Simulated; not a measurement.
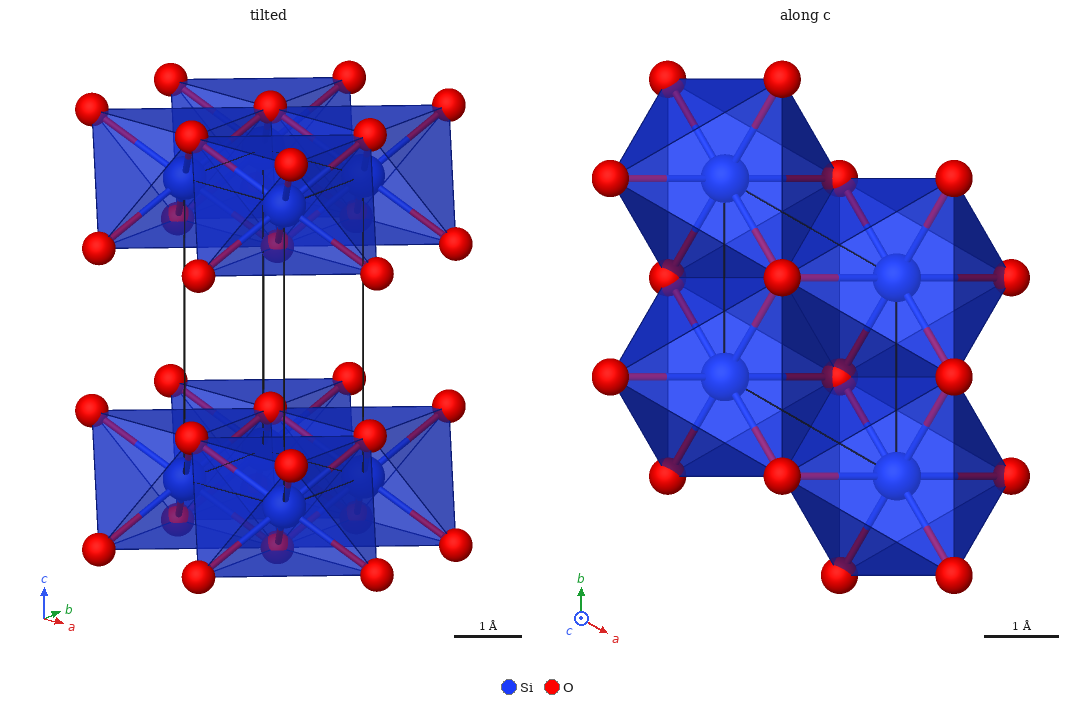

A polyhedral picture of a crystal structure, seen slightly off an axis and along the c axis. Atoms at the boundary of the conventional unit cell (the box) are drawn once for each face, edge or corner they touch. Some atoms of the next cells are drawn as well.

SiO$_{2}$, cadmium iodide (CdI₂, 1T) type, space group P-3m1 (No. 164), a = 2.686 Å, b = 2.686 Å, c = 4.603 Å, α = 90.00°, β = 90.00°, γ = 120.00°. The structure comes from a structure type filled with these elements by a generator (whether the compound takes this form wasn't checked). Earlier steps of the study may have refined or changed the cell and positions. It was run through an electronic-structure code as a DFT input.

This one geometry was computed with an electronic-structure code (DFT, plane waves, PAW) at three levels of theory: LDA, PBE+D3(BJ) and HSE06.

Question: Which level gives the highest pressure at this volume, and what does that say about its equilibrium volume?

Answer: Highest: PBE+D3(BJ) (0.0 GPa), which points to the largest equilibrium volume. Lowest, with the smallest volume: LDA (-7.6 GPa). Levels within 0.5 GPa of each other can't be told apart.

Question: How does the band gap change with the level of theory?

Answer: LDA: a gap of 6.03 eV, indirect; PBE+D3(BJ): a gap of 6.15 eV, indirect; HSE06: a gap of 8.14 eV, indirect.

Question: Collect the results in a table.

Answer:
| level | cutoff (eV) | k-mesh of the run's cell | gap (eV) | pressure (GPa) |
| --- | --- | --- | --- | --- |
| LDA | 420 | 12×12×6 | 6.03 | -7.6 |
| PBE+D3(BJ) | 420 | 12×12×6 | 6.15 | 0.0 |
| HSE06 | 420 | 6×6×4 | 8.14 | -6.2 |

Gaps are taken on the k-mesh, the band path or extra points of each run.

Wall times with 3 atoms in the input: LDA single point, 22 s; PBE+D3(BJ) single point, 24 s; HSE06 single point, 76 s. They ran on one thread of Intel Xeon 6975P-C (Granite Rapids). Launch command: `dft run input.yaml --threads 1 --pin off --max-ram 2560MiB --backend cpu --events-out ev --progress --plain --runs-dir out`. The times give a sense of scale, and aren't a controlled comparison. The hosts were shared, so the times are rough. The program was a development build.
